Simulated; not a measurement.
# Calculations on LuAsO₄

Part 1: Relaxation

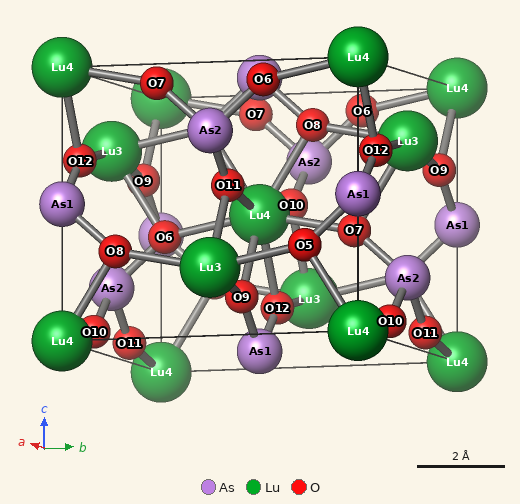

This is the input geometry for a relaxation of crystalline LuAsO4 (built on the zircon type). A ball-and-stick model of the conventional cell (2 times the calculation's cell), seen from a free direction. Lengths and directions refer to the drawn axes.

Case: volume × 1.070.

Computed with an electronic-structure code, DFT PBE, scalar-relativistic, plane waves, PAW.

Input
```yaml
crystal:
  lattice:
    - [-3.6190794411, 3.6190794411, 3.1918690688]
    - [3.6190794411, -3.6190794411, 3.1918690688]
    - [3.6190794411, 3.6190794411, -3.1918690688]
  atoms:
    - { symbol: As, position: [0.5, 0.5, 0.0] }
    - { symbol: As, position: [0.25, 0.75, 0.5] }
    - { symbol: Lu, position: [0.75, 0.25, 0.5] }
    - { symbol: Lu, position: [0.0, 0.0, 0.0] }
    - { symbol: O, position: [0.1403033898, 0.3202513981, 0.8200519917] }
    - { symbol: O, position: [0.6096966102, 0.9297486019, 0.6799480083] }
    - { symbol: O, position: [0.2498005935, 0.9297486019, 0.3200519917] }
    - { symbol: O, position: [0.5001994065, 0.3202513981, 0.1799480083] }
    - { symbol: O, position: [0.6797486019, 0.8596966102, 0.1799480083] }
    - { symbol: O, position: [0.0702513981, 0.7501994065, 0.6799480083] }
    - { symbol: O, position: [0.0702513981, 0.3903033898, 0.3200519917] }
    - { symbol: O, position: [0.6797486019, 0.4998005935, 0.8200519917] }
basis:
  ecutwfc: 420
  ecutrho_ratio: 4
kpoints:
  mp_grid: { grid: [6, 6, 6] }
hamiltonian:
  xc: pbe
scf:
  occupations: { method: gaussian, width: 0.05 }
output:
  forces: true
  stress: true
  eigenvalues: true
relax:
  f_tol: 0.01
  max_steps: 40
  cell: { stress_tol: 0.1, fix: [volume] }
```

Run as
```bash
dft run input.yaml --threads 4 --pin off --max-ram 8192MiB --backend cpu --events-out ev --progress --plain --runs-dir out
```

What does the optimiser find from here?

The energy falls by 1.7 meV per atom in 3 accepted moves (5 points after the start). Largest force component: 0.29 eV/Å at the start, 0.0056 eV/Å at the end. The pressure goes from −8.16 to −6.77 GPa. At 2 points the geometry stayed and the basis and grid were re-selected for the new cell (energy shift of 0.1 meV per atom at most each time). The largest moves relative to the cell, 0.015 Å, are those of 8 atoms (O5, O6, O7, O8 and others). O10 goes along [−3 0 −1]. Lu and As stay in place. The drawn cell changes at constant volume: a = b 7.238 → 7.268 Å (+0.4 %), c 6.384 → 6.331 Å (−0.8 %). Among the contacts that change: Lu3–O10 2.424 → 2.402 Å, Lu3–O12 2.360 → 2.381 Å, As1–O12 1.736 → 1.726 Å. The space group stays I4_1/amd (No. 141).

Final geometry:

```
As Lu O
1.0
    -3.63417    3.63417    3.16541
     3.63417   -3.63417    3.16541
     3.63417    3.63417   -3.16541
As Lu O
2 2 8
Direct
  0.50000 0.50000 0.00000
  0.25000 0.75000 0.50000
  0.75000 0.25000 0.50000
  0.00000 0.00000 0.00000
  0.14155 0.31958 0.82197
  0.60845 0.93042 0.67803
  0.25239 0.93042 0.32197
  0.49761 0.31958 0.17803
  0.68042 0.85845 0.17803
  0.06958 0.74761 0.67803
  0.06958 0.39155 0.32197
  0.68042 0.50239 0.82197
```

Part 2: Relaxation

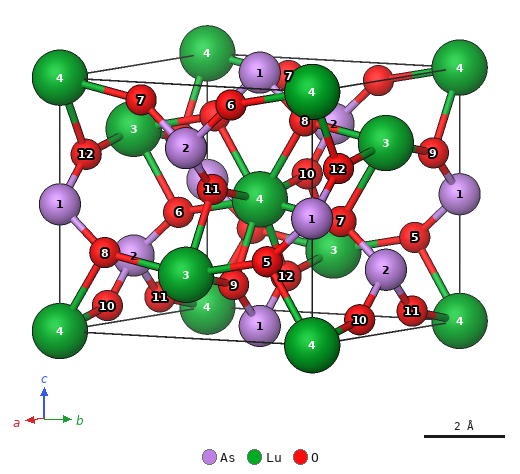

Starting structure of crystalline LuAsO$_{4}$ (built on the zircon type). A ball-and-stick model of the conventional cell (2 times the calculation's cell), seen from a free direction. Lengths and directions refer to the drawn axes.

Case: volume × 1.100.

Theory: DFT PBE, scalar-relativistic, plane waves, PAW.

Input
```yaml
crystal:
  lattice:
    - [-3.6678223618, 3.6678223618, 3.1947260294]
    - [3.6678223618, -3.6678223618, 3.1947260294]
    - [3.6678223618, 3.6678223618, -3.1947260294]
  atoms:
    - { symbol: As, position: [0.5, 0.5, 0.0] }
    - { symbol: As, position: [0.25, 0.75, 0.5] }
    - { symbol: Lu, position: [0.75, 0.25, 0.5] }
    - { symbol: Lu, position: [0.0, 0.0, 0.0] }
    - { symbol: O, position: [0.1415546697, 0.3195816098, 0.8219730599] }
    - { symbol: O, position: [0.6084453303, 0.9304183902, 0.6780269401] }
    - { symbol: O, position: [0.2523914501, 0.9304183902, 0.3219730599] }
    - { symbol: O, position: [0.4976085499, 0.3195816098, 0.1780269401] }
    - { symbol: O, position: [0.6804183902, 0.8584453303, 0.1780269401] }
    - { symbol: O, position: [0.0695816098, 0.7476085499, 0.6780269401] }
    - { symbol: O, position: [0.0695816098, 0.3915546697, 0.3219730599] }
    - { symbol: O, position: [0.6804183902, 0.5023914501, 0.8219730599] }
basis:
  ecutwfc: 420
  ecutrho_ratio: 4
kpoints:
  mp_grid: { grid: [6, 6, 6] }
hamiltonian:
  xc: pbe
scf:
  occupations: { method: gaussian, width: 0.05 }
output:
  forces: true
  stress: true
  eigenvalues: true
relax:
  f_tol: 0.01
  max_steps: 40
  cell: { stress_tol: 0.1, fix: [volume] }
```

Run as
```bash
dft run input.yaml --threads 4 --pin off --max-ram 8192MiB --backend cpu --events-out ev --progress --plain --runs-dir out
```

Q: Where does the relaxation end?

A: The largest moves relative to the cell, 0.016 Å, are those of 8 atoms (O5, O6, O7, O8 and others). O10 goes along [−3 0 −1]. Lu and As stay in place. The drawn cell changes at constant volume: a = b 7.336 → 7.365 Å (+0.4 %), c 6.389 → 6.339 Å (−0.8 %). Near-neighbour distances that change, for instance: Lu3–O10 2.424 → 2.401 Å, Lu3–O12 2.403 → 2.426 Å, As1–O12 1.742 → 1.731 Å. The space group stays I4_1/amd (No. 141). The energy falls by 1.8 meV per atom in 2 accepted moves (3 points after the start). The largest force component goes from 0.3 to 0.003 eV/Å. The pressure goes from −10.12 to −8.61 GPa. At 1 point the geometry stayed and the basis and grid were re-selected for the new cell (energy shift of 0.1 meV per atom at most each time).

Final geometry:

```
As Lu O
1.0
    -3.68247    3.68247    3.16936
     3.68247   -3.68247    3.16936
     3.68247    3.68247   -3.16936
As Lu O
2 2 8
Cartesian
  0.0000 0.0000 3.1694
  3.6825 0.0000 1.5847
  0.0000 3.6825 1.5847
  0.0000 0.0000 6.3387
  3.6825 2.3869 -1.1483
  3.6825 1.2956 2.7330
  3.6825 -1.2956 2.7330
  0.0000 1.2956 2.0210
  1.2956 0.0000 4.3177
  4.9780 0.0000 0.4364
  2.3869 0.0000 0.4364
  2.3869 3.6825 1.1483
```

Part 3: A change

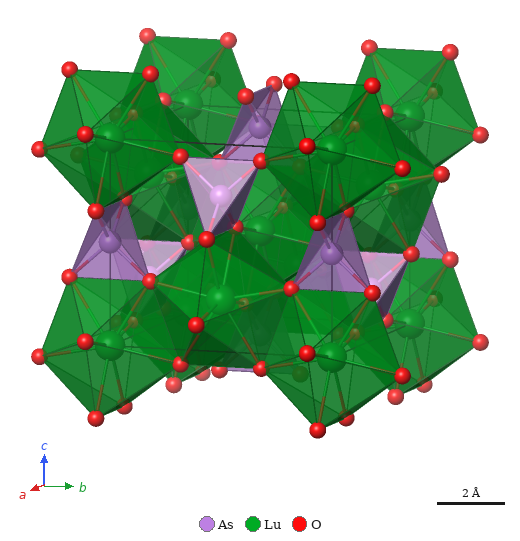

This is crystalline LuAsO4 (built on the zircon type). A polyhedral model of the conventional cell (2 times the calculation's cell), seen slightly off an axis. Lengths and directions refer to the drawn axes.

Computed with an electronic-structure code, DFT PBE, scalar-relativistic, plane waves, PAW. (plane-wave cutoff 420 eV; k-point mesh 6 × 6 × 6; occupations gaussian; smearing width 0.05 eV; no spin polarisation)

The variant: The cell is strained by −1.0 % along b and none across it (volume −1.0 %), the atoms keeping their fractional coordinates. No relaxation follows.

What does the calculation give for the changed structure?

It costs 1.3 meV per atom. Pressure: 0.0 GPa before, 1.6 GPa after. The principal stresses (compression positive) are 3.3 GPa along b, 1.2 GPa along c, 0.2 GPa along a. The largest forces, 0.35 eV/Å, act on 2 As atoms of the calculation's cell. Near-neighbour distances before and after: Lu–O 2.284 → 2.262 to 2.284 Å, As–O 1.709 → 1.700 to 1.709 Å, Lu–O 2.391 → 2.385 to 2.391 Å. The space group (tolerance 0.01 Å) goes from I4_1/amd (No. 141) to Imma (No. 74).

Wall times with 12 atoms in the input: PBE single point, 6.4 s; PBE fixed-volume relaxation (2 runs), 22 to 30 s each; PBE cell relaxation, 39 s. They ran on 4 threads of Intel Xeon Gold 6455B (Sapphire Rapids). This isn't a like-for-like benchmark. The hosts were shared, so the times are rough. The program was a development build.
